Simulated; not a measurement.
**Geometry relaxation, with input and output: C48HSi47 (charge +1) (part 1 of 3)**

System: C48HSi47 (defect cell, 96 atoms in the cell, total charge +1).
Method: DFT, PBEsol, PAW, plane waves.

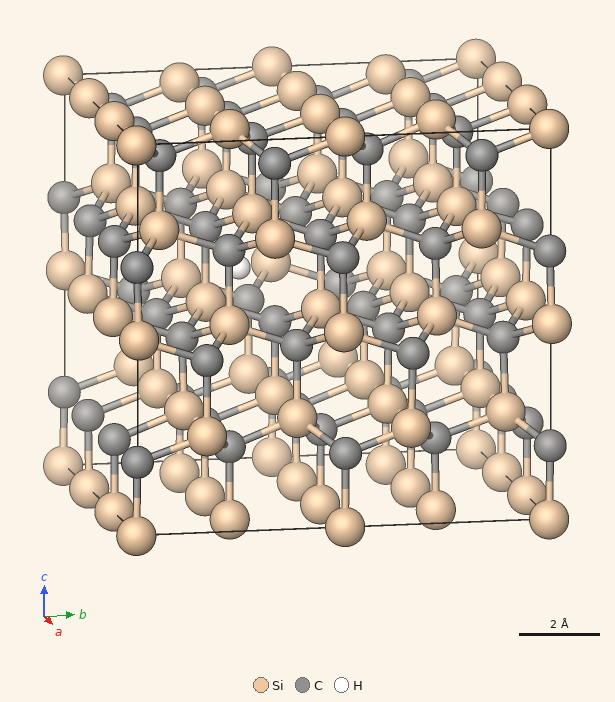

Fig. 1: The structure as given in the input (ball-and-stick view of the cell of the calculation, seen slightly off an axis).

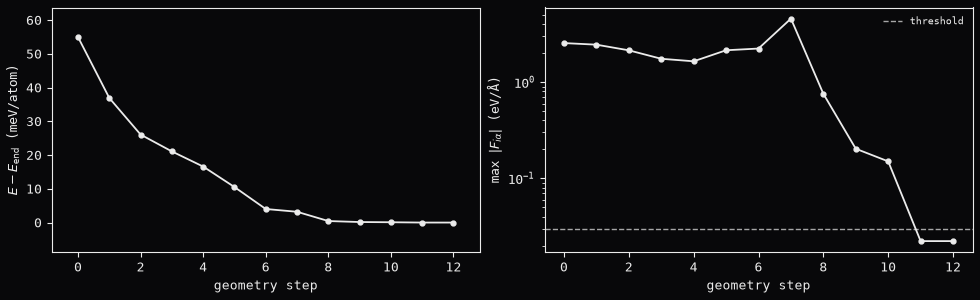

Fig. 2: Progress of the relaxation, step by step (the first geometry is step 0 here and step 1 in the log).

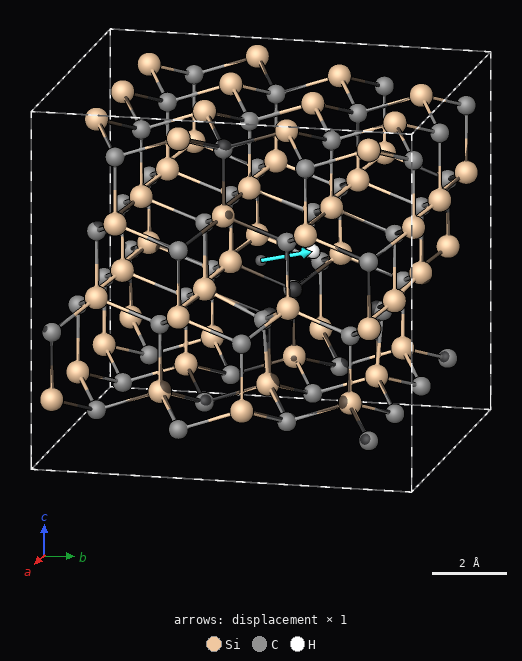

Fig. 3: Start (faint) and end (solid) with the displacements as teal arrows, at true length (ball-and-stick view of the cell of the calculation (origin shifted), seen slightly off an axis). After 12 geometry steps the energy has fallen by 54.9 meV per atom. Largest force component: 2.5 eV/Å at the start, 0.022 eV/Å at the end. The atom that moves furthest is H96 (1.50 Å). By element the largest moves are H 1.50 Å, C 0.22 Å, Si 0.09 Å. The cell stays as it was. Distances before and after: C66–H96 2.001 → 1.105 Å, Si15–C51 1.795 → 1.883 Å, Si5–C64 1.956 → 1.880 Å, Si21–C57 1.810 → 1.882 Å. New near contacts form: C66–H96 (2.00 → 1.10 Å). Among the angles that change: C78–Si7–C79 111.1° → 101.7°, C72–Si3–C74 110.2° → 101.9°, C74–Si4–C80 108.9° → 100.7°. (Atoms are counted from 1 in the order of the input.)

The input that produced these results follows, with the program's output.

### Input
```yaml
crystal:
  lattice:
    - [9.234204, 0.000000, 0.000000]
    - [0.000000, 10.662740, 0.000000]
    - [0.000000, 0.000000, 10.075947]
  atoms:
    - { symbol: Si, position: [0.000949, 0.002547, 0.499131] }
    - { symbol: Si, position: [0.331415, 0.996642, 0.499063] }
    - { symbol: Si, position: [0.166513, 0.252389, 0.498794], spin: 0.25 }
    - { symbol: Si, position: [0.000422, 0.499188, 0.498995] }
    - { symbol: Si, position: [0.662271, 0.999232, 0.498748] }
    - { symbol: Si, position: [0.494804, 0.253793, 0.496840], spin: 0.25 }
    - { symbol: Si, position: [0.164670, 0.750477, 0.496955] }
    - { symbol: Si, position: [0.833809, 0.251281, 0.498444] }
    - { symbol: Si, position: [0.664831, 0.503081, 0.499137] }
    - { symbol: Si, position: [0.499385, 0.746835, 0.501473] }
    - { symbol: Si, position: [0.834260, 0.753681, 0.501306] }
    - { symbol: Si, position: [0.001978, 0.166773, 0.246999] }
    - { symbol: Si, position: [0.334758, 0.165132, 0.250101] }
    - { symbol: Si, position: [0.170600, 0.415548, 0.247472] }
    - { symbol: Si, position: [0.997498, 0.662078, 0.247077] }
    - { symbol: Si, position: [0.668886, 0.170259, 0.253705] }
    - { symbol: Si, position: [0.501625, 0.420091, 0.251924] }
    - { symbol: Si, position: [0.332207, 0.666932, 0.250747] }
    - { symbol: Si, position: [0.165839, 0.915113, 0.246193] }
    - { symbol: Si, position: [0.832610, 0.415687, 0.253031] }
    - { symbol: Si, position: [0.672403, 0.662279, 0.250234] }
    - { symbol: Si, position: [0.500979, 0.918321, 0.248833] }
    - { symbol: Si, position: [0.833775, 0.920043, 0.247779] }
    - { symbol: Si, position: [0.165152, 0.082790, 0.748531] }
    - { symbol: Si, position: [0.997119, 0.332831, 0.745080] }
    - { symbol: Si, position: [0.499663, 0.082526, 0.750994] }
    - { symbol: Si, position: [0.335442, 0.331081, 0.752513], spin: 0.25 }
    - { symbol: Si, position: [0.166557, 0.581950, 0.752471] }
    - { symbol: Si, position: [0.002034, 0.832398, 0.751135] }
    - { symbol: Si, position: [0.832081, 0.081301, 0.748295] }
    - { symbol: Si, position: [0.670736, 0.335308, 0.751521] }
    - { symbol: Si, position: [0.501406, 0.583424, 0.751688] }
    - { symbol: Si, position: [0.331613, 0.833046, 0.748493] }
    - { symbol: Si, position: [0.831499, 0.584256, 0.750743] }
    - { symbol: Si, position: [0.666299, 0.831198, 0.748121] }
    - { symbol: Si, position: [0.997020, 0.996628, 0.998094] }
    - { symbol: Si, position: [0.337208, 0.999369, 0.000592] }
    - { symbol: Si, position: [0.164837, 0.248694, 0.999505] }
    - { symbol: Si, position: [0.998520, 0.502236, 0.999687] }
    - { symbol: Si, position: [0.667713, 0.001911, 0.001002] }
    - { symbol: Si, position: [0.497514, 0.251290, 0.999309] }
    - { symbol: Si, position: [0.333161, 0.503023, 0.997205] }
    - { symbol: Si, position: [0.167265, 0.747971, 0.999478] }
    - { symbol: Si, position: [0.835315, 0.251579, 0.000432] }
    - { symbol: Si, position: [0.670492, 0.499836, 0.999125] }
    - { symbol: Si, position: [0.501729, 0.748694, 0.000907] }
    - { symbol: Si, position: [0.830895, 0.751636, 0.002819] }
    - { symbol: C, position: [0.997997, 0.999153, 0.186626] }
    - { symbol: C, position: [0.332575, 0.997339, 0.187557] }
    - { symbol: C, position: [0.168989, 0.249153, 0.187871] }
    - { symbol: C, position: [0.000567, 0.503103, 0.188624] }
    - { symbol: C, position: [0.667331, 0.001662, 0.185304] }
    - { symbol: C, position: [0.504695, 0.249413, 0.188405] }
    - { symbol: C, position: [0.328877, 0.500012, 0.184307] }
    - { symbol: C, position: [0.165220, 0.748474, 0.186880] }
    - { symbol: C, position: [0.829875, 0.251579, 0.185643] }
    - { symbol: C, position: [0.664862, 0.502755, 0.189142] }
    - { symbol: C, position: [0.500587, 0.750520, 0.187048] }
    - { symbol: C, position: [0.838439, 0.747928, 0.188906] }
    - { symbol: C, position: [0.998491, 0.997911, 0.685298] }
    - { symbol: C, position: [0.335668, 0.002048, 0.686117] }
    - { symbol: C, position: [0.167339, 0.250667, 0.688021] }
    - { symbol: C, position: [0.000152, 0.496507, 0.689871] }
    - { symbol: C, position: [0.667496, 0.001793, 0.692801] }
    - { symbol: C, position: [0.500013, 0.251992, 0.687998] }
    - { symbol: C, position: [0.332564, 0.500333, 0.685750], spin: 0.25 }
    - { symbol: C, position: [0.163533, 0.752189, 0.685573] }
    - { symbol: C, position: [0.834833, 0.249726, 0.689490] }
    - { symbol: C, position: [0.668640, 0.501263, 0.687699] }
    - { symbol: C, position: [0.502083, 0.745726, 0.686776] }
    - { symbol: C, position: [0.836799, 0.749151, 0.686389] }
    - { symbol: C, position: [0.999388, 0.167323, 0.440243] }
    - { symbol: C, position: [0.330387, 0.163798, 0.438251] }
    - { symbol: C, position: [0.167378, 0.414126, 0.434746], spin: 0.25 }
    - { symbol: C, position: [0.000664, 0.666261, 0.437978] }
    - { symbol: C, position: [0.666036, 0.166132, 0.438363] }
    - { symbol: C, position: [0.503433, 0.419648, 0.440297], spin: 0.25 }
    - { symbol: C, position: [0.329975, 0.665236, 0.435688], spin: 0.25 }
    - { symbol: C, position: [0.162031, 0.919943, 0.435006] }
    - { symbol: C, position: [0.833314, 0.414093, 0.439164] }
    - { symbol: C, position: [0.663310, 0.666827, 0.439987] }
    - { symbol: C, position: [0.497696, 0.917049, 0.436944] }
    - { symbol: C, position: [0.836809, 0.913560, 0.439247] }
    - { symbol: C, position: [0.165592, 0.084496, 0.937953] }
    - { symbol: C, position: [0.002122, 0.330897, 0.938918] }
    - { symbol: C, position: [0.500435, 0.084117, 0.937356] }
    - { symbol: C, position: [0.330386, 0.334341, 0.935740] }
    - { symbol: C, position: [0.168079, 0.583506, 0.936752] }
    - { symbol: C, position: [0.997140, 0.833975, 0.937250] }
    - { symbol: C, position: [0.833246, 0.082565, 0.938945] }
    - { symbol: C, position: [0.670510, 0.334052, 0.942909] }
    - { symbol: C, position: [0.499916, 0.583891, 0.937553] }
    - { symbol: C, position: [0.333456, 0.831898, 0.936010] }
    - { symbol: C, position: [0.834700, 0.584403, 0.934823] }
    - { symbol: C, position: [0.664349, 0.832008, 0.937924] }
    - { symbol: H, position: [0.335503, 0.362309, 0.551206], spin: 0.25 }
  symmetry: { detect: false }
kpoints:
  mp_grid: { grid: [1, 1, 1], shift: [0.25, 0.25, 0.25] }
hamiltonian:
  xc: pbesol
total_charge: 1
magnetization:
  spin_polarized: true
scf:
  occupations: { method: fermi_dirac, width: 0.01 }
relax:
  f_tol: 0.03
  max_steps: 80
  escape_saddle: false
  adjacent_minimum: "off"
output:
  forces: true
  eigenvalues: true
  populations: true
  charged_corrections: { epsilon: 9.7 }
```

### Log
```
Pseudopotentials: kind: paw
Functional definition: PBEsol
  exchange = pbesol_x
  correlation = pbesol_c
Crystal: 96 atoms, lattice volume = 992.097 Å³
Basis set: ecut = 420 eV, 19405 PW (Γ), exchange–correlation on 128×144×144 points (8 copies of the dense FFT grid, shifted against one another)
Bands: 287, of which v1, the nominal top of the filled ones, is band 190 counted from 1 (189 counted from 0)
Symmetry: 1 space group operations
k-points: 1
Non-local potential: Si, projectors of the file, l = 0: 2, l = 1: 2, l = 2: 2
Non-local potential: C, projectors of the file, l = 0: 2, l = 1: 2, l = 2: 1
Non-local potential: H, projectors of the file, l = 0: 2, l = 1: 1
PAW form: soft (Blöchl's): semilocal exchange-correlation on the pseudo side does not see the compensation charge
PAW frozen core: Si, regenerated for the run's functional, and the local potential with it (the file was generated under x = pbe(κ = 0.804, μ = 0.2195149727645171), c = pbe(β = 0.06672455060314922))
PAW frozen core: C, regenerated for the run's functional, and the local potential with it (the file was generated under x = pbe(κ = 0.804, μ = 0.2195149727645171), c = pbe(β = 0.06672455060314922))
PAW one-centre angular grid: Si, 110 points (default); XC on 64 Gauss nodes
PAW one-centre angular grid: C, 110 points (default); XC on 64 Gauss nodes
PAW one-centre angular grid: H, 110 points (default); XC on 64 Gauss nodes
Initial density: superposition of atomic densities (chi_scale 0.1, normalization cell)
Starting moments: Σ|m| = 2 μB on 8 of 96 sites
Initial wavefunctions: pseudopotential atomic-orbital guess
Functional: x = pbesol(κ = 0.804, μ = 0.12345679012345678), c = pbesol(β = 0.046)
SCF iter   1: F=—  HF=-41170.125487 eV  |F-HF|=—  |Δ(HF+E_count)|=         —  Δρ=7.37e-2 (↑7.37e-2 ↓7.34e-2)  dr2=2.61e2  dr2_m=2.68e-1  M=2.000 μB ∫|m|=2.078 μB  β_m=0.30  ethr=3.10e-3  ⟨swp⟩=6.0  Hψ=2366  notcnv=0  defer=168
preconditioner: auto → Resta (q_TF=auto, 2.325 Å⁻¹)  ε∞=4.3  [insulator: Δε(μ)=0.117 eV  Ē_g=12.674 eV  σ=0.010 eV  W_gap=0.99  n_scr=218 (ndim 8)  ℏωp=23.0 eV  f_vac=0.000  D(μ)=0.58/eV (n_scr^D=0)  ε∞_Penn≈4.3]
spin=Collinear: Resta preconditioning applied to the charge; magnetization (m = ρ↑ − ρ↓) channel mixes plain (no charge-response kernel on spin).
SCF iter   2: F=—  HF=-41114.146361 eV  |F-HF|=—  |Δ(HF+E_count)|=    5.60e1  Δρ=4.16e-2 (↑4.16e-2 ↓4.08e-2)  dr2=7.99e1  dr2_m=2.10e-1  M=1.999 μB ∫|m|=2.113 μB  β_m=0.30  ethr=3.10e-3  ⟨swp⟩=3.0  Hψ=1060  notcnv=0  defer=180
SCF iter   3: F=—  HF=-41091.950931 eV  |F-HF|=—  |Δ(HF+E_count)|=    2.22e1  Δρ=1.70e-2 (↑1.63e-2 ↓1.70e-2)  dr2=1.13e1  dr2_m=5.27e-2  M=0.603 μB ∫|m|=1.057 μB  β_m=0.30  ethr=3.10e-3  ⟨swp⟩=3.0  Hψ=800  notcnv=0  defer=180
SCF iter   4: F=—  HF=-41090.735435 eV  |F-HF|=—  |Δ(HF+E_count)|=    1.22e0  Δρ=1.15e-2 (↑1.15e-2 ↓1.14e-2)  dr2=3.08e0  dr2_m=6.35e-2  M=2.000 μB ∫|m|=2.160 μB  β_m=0.30  ethr=2.98e-3  ⟨swp⟩=2.0  Hψ=668  notcnv=0  defer=180
SCF iter   5: F=—  HF=-41090.388001 eV  |F-HF|=—  |Δ(HF+E_count)|=   3.47e-1  Δρ=7.41e-3 (↑7.41e-3 ↓4.53e-3)  dr2=2.63e0  dr2_m=7.89e-2  M=2.000 μB ∫|m|=2.084 μB  β_m=0.30  ethr=8.11e-4  ⟨swp⟩=2.5  Hψ=690  notcnv=0  defer=183
SCF iter   6: F=—  HF=-41090.226366 eV  |F-HF|=—  |Δ(HF+E_count)|=   1.62e-1  Δρ=4.98e-3 (↑4.98e-3 ↓3.18e-3)  dr2=9.79e-1  dr2_m=4.63e-2  M=2.000 μB ∫|m|=2.139 μB  β_m=0.30  ethr=6.92e-4  ⟨swp⟩=2.0  Hψ=530  notcnv=0  defer=183
SCF iter   7: F=—  HF=-41090.200582 eV  |F-HF|=—  |Δ(HF+E_count)|=   2.58e-2  Δρ=3.72e-3 (↑3.72e-3 ↓1.58e-3)  dr2=4.05e-1  dr2_m=3.26e-2  M=2.000 μB ∫|m|=2.227 μB  β_m=0.30  ethr=2.58e-4  ⟨swp⟩=2.5  Hψ=475  notcnv=0  defer=183
SCF iter   8: F=—  HF=-41090.188785 eV  |F-HF|=—  |Δ(HF+E_count)|=   1.18e-2  Δρ=1.99e-3 (↑1.99e-3 ↓1.16e-3)  dr2=3.65e-2  dr2_m=1.79e-2  M=2.000 μB ∫|m|=2.304 μB  β_m=0.30  ethr=1.07e-4  ⟨swp⟩=1.5  Hψ=395  notcnv=0  defer=183
SCF iter   9: F=—  HF=-41090.199087 eV  |F-HF|=—  |Δ(HF+E_count)|=   1.03e-2  Δρ=1.53e-3 (↑1.53e-3 ↓1.15e-3)  dr2=3.27e-2  dr2_m=1.16e-2  M=2.000 μB ∫|m|=2.326 μB  β_m=0.30  ethr=9.59e-6  ⟨swp⟩=2.5  Hψ=571  notcnv=0  defer=183
Mixer restart at iter 9: flushing history
spin-set hold released at iteration 9 (site moments contracting): the magnetisation degrees of freedom join the quasi-Newton model from the next iteration; the mixer history was flushed
SCF iter  10: F=—  HF=-41090.204739 eV  |F-HF|=—  |Δ(HF+E_count)|=   5.65e-3  Δρ=1.24e-3 (↑1.24e-3 ↓8.51e-4)  dr2=1.49e-2  dr2_m=8.14e-3  M=2.000 μB ∫|m|=2.364 μB  β_m=0.31  ethr=8.61e-6  ⟨swp⟩=2.5  Hψ=558  notcnv=0  defer=183
SCF iter  11: F=—  HF=-41090.210270 eV  |F-HF|=—  |Δ(HF+E_count)|=   5.53e-3  Δρ=8.77e-4 (↑8.77e-4 ↓7.55e-4)  dr2=3.50e-3  dr2_m=5.25e-3  M=2.000 μB ∫|m|=2.389 μB  β_m=0.24  ethr=3.92e-6  ⟨swp⟩=2.0  Hψ=583  notcnv=0  defer=183
SCF iter  12: F=—  HF=-41090.215409 eV  |F-HF|=—  |Δ(HF+E_count)|=   5.14e-3  Δρ=5.99e-4 (↑5.99e-4 ↓5.35e-4)  dr2=7.09e-4  dr2_m=2.68e-3  M=2.000 μB ∫|m|=2.435 μB  β_m=0.47  ethr=9.21e-7  ⟨swp⟩=2.0  Hψ=698  notcnv=0  defer=183
SCF iter  13: F=—  HF=-41090.220731 eV  |F-HF|=—  |Δ(HF+E_count)|=   5.32e-3  Δρ=2.38e-4 (↑2.38e-4 ↓1.68e-4)  dr2=2.81e-4  dr2_m=3.49e-4  M=2.000 μB ∫|m|=2.525 μB  β_m=0.62  ethr=1.87e-7  ⟨swp⟩=3.0  Hψ=927  notcnv=0  defer=183
SCF iter  14: F=—  HF=-41090.221474 eV  |F-HF|=—  |Δ(HF+E_count)|=   7.43e-4  Δρ=2.01e-4 (↑2.01e-4 ↓7.49e-5)  dr2=4.08e-4  dr2_m=1.65e-4  M=2.000 μB ∫|m|=2.562 μB  β_m=0.81  ethr=7.39e-8  ⟨swp⟩=3.0  Hψ=779  notcnv=0  defer=183
SCF iter  15: F=—  HF=-41090.221757 eV  |F-HF|=—  |Δ(HF+E_count)|=   2.84e-4  Δρ=1.94e-4 (↑1.94e-4 ↓5.17e-5)  dr2=5.14e-4  dr2_m=1.24e-4  M=2.000 μB ∫|m|=2.573 μB  β_m=0.91  ethr=7.39e-8  ⟨swp⟩=2.0  Hψ=750  notcnv=0  defer=183
SCF iter  16: F=—  HF=-41090.221968 eV  |F-HF|=—  |Δ(HF+E_count)|=   2.11e-4  Δρ=1.23e-4 (↑1.23e-4 ↓3.52e-5)  dr2=2.62e-4  dr2_m=4.49e-5  M=2.000 μB ∫|m|=2.589 μB  β_m=0.95  ethr=7.39e-8  ⟨swp⟩=2.0  Hψ=764  notcnv=0  defer=183
SCF iter  17: F=—  HF=-41090.222029 eV  |F-HF|=—  |Δ(HF+E_count)|=   6.03e-5  Δρ=6.71e-5 (↑6.71e-5 ↓1.94e-5)  dr2=9.10e-5  dr2_m=1.20e-5  M=2.000 μB ∫|m|=2.593 μB  β_m=0.92  ethr=6.89e-8  ⟨swp⟩=2.0  Hψ=729  notcnv=0  defer=183
SCF iter  18: F=—  HF=-41090.222034 eV  |F-HF|=—  |Δ(HF+E_count)|=   5.60e-6  Δρ=2.62e-5 (↑2.62e-5 ↓1.37e-5)  dr2=1.40e-5  dr2_m=2.51e-6  M=2.000 μB ∫|m|=2.592 μB  β_m=0.96  ethr=5.92e-9  ⟨swp⟩=15.5  Hψ=3896  notcnv=0
SCF iter  19: F=—  HF=-41090.222037 eV  |F-HF|=—  |Δ(HF+E_count)|=   2.37e-6  Δρ=1.05e-5 (↑1.05e-5 ↓4.90e-6)  dr2=2.11e-6  dr2_m=3.45e-7  M=2.000 μB ∫|m|=2.591 μB  β_m=0.94  ethr=3.67e-9  ⟨swp⟩=5.0  Hψ=1863  notcnv=0
SCF iter  20: F=-41090.222036 eV  HF=-41090.222037 eV  |F-HF|=4.18e-7  |Δ(HF+E_count)|=   1.49e-7  Δρ=5.31e-6 (↑5.31e-6 ↓1.75e-6)  dr2=5.61e-7  dr2_m=8.29e-8  M=2.000 μB ∫|m|=2.591 μB  ethr=5.55e-10  ⟨swp⟩=3.0  Hψ=1107  notcnv=0
relax step   1: F+E_penalty+E_count = -41090.22203644 eV  Δ(F+E_penalty+E_count) = +0.000e0 eV  max|allowed force component| = 2.548e0 eV/Å  Δτ_max = 0.0000 Å  (20 SCF iters, dr2 threshold 2.25e-5 eV, accepted)
Initial density: handed on by an earlier stage of this run
Starting moments: Σ|m| = 2 μB on 8 of 96 sites; this step starts from the density that it was given
Initial wavefunctions: those handed on with the density
preconditioner: auto → Resta (q_TF=auto, 2.325 Å⁻¹)  ε∞=4.8  [insulator: Δε(μ)=0.137 eV  Ē_g=11.781 eV  σ=0.010 eV  W_gap=1.00  n_scr=218 (ndim 8)  ℏωp=23.0 eV  f_vac=0.000  D(μ)=0.22/eV (n_scr^D=0)  ε∞_Penn≈4.8]
spin=Collinear: Resta preconditioning applied to the charge; magnetization (m = ρ↑ − ρ↓) channel mixes plain (no charge-response kernel on spin).
relax step   2: F+E_penalty+E_count = -41091.95417822 eV  Δ(F+E_penalty+E_count) = -1.732e0 eV  max|allowed force component| = 2.452e0 eV/Å  Δτ_max = 0.1972 Å  (10 SCF iters, dr2 threshold 1.00e-4 eV, accepted)
preconditioner: auto → Resta (q_TF=auto, 2.325 Å⁻¹)  ε∞=4.8  [insulator: Δε(μ)=0.158 eV  Ē_g=11.789 eV  σ=0.010 eV  W_gap=1.00  n_scr=218 (ndim 8)  ℏωp=23.0 eV  f_vac=0.000  D(μ)=0.08/eV (n_scr^D=0)  ε∞_Penn≈4.8]
spin=Collinear: Resta preconditioning applied to the charge; magnetization (m = ρ↑ − ρ↓) channel mixes plain (no charge-response kernel on spin).
relax step   3: F+E_penalty+E_count = -41092.99419538 eV  Δ(F+E_penalty+E_count) = -1.040e0 eV  max|allowed force component| = 2.142e0 eV/Å  Δτ_max = 0.1952 Å  (9 SCF iters, dr2 threshold 1.00e-4 eV, accepted)
preconditioner: auto → Resta (q_TF=auto, 2.325 Å⁻¹)  ε∞=4.8  [insulator: Δε(μ)=0.176 eV  Ē_g=11.790 eV  σ=0.010 eV  W_gap=1.00  n_scr=218 (ndim 8)  ℏωp=23.0 eV  f_vac=0.000  D(μ)=0.03/eV (n_scr^D=0)  ε∞_Penn≈4.8]
spin=Collinear: Resta preconditioning applied to the charge; magnetization (m = ρ↑ − ρ↓) channel mixes plain (no charge-response kernel on spin).
```

Run time: the PBEsol relaxation behind this (96 atoms in its input) took 6.2 min of wall time on 7 threads of Arm Neoverse V2. The host was shared with other jobs. The program was a development build.
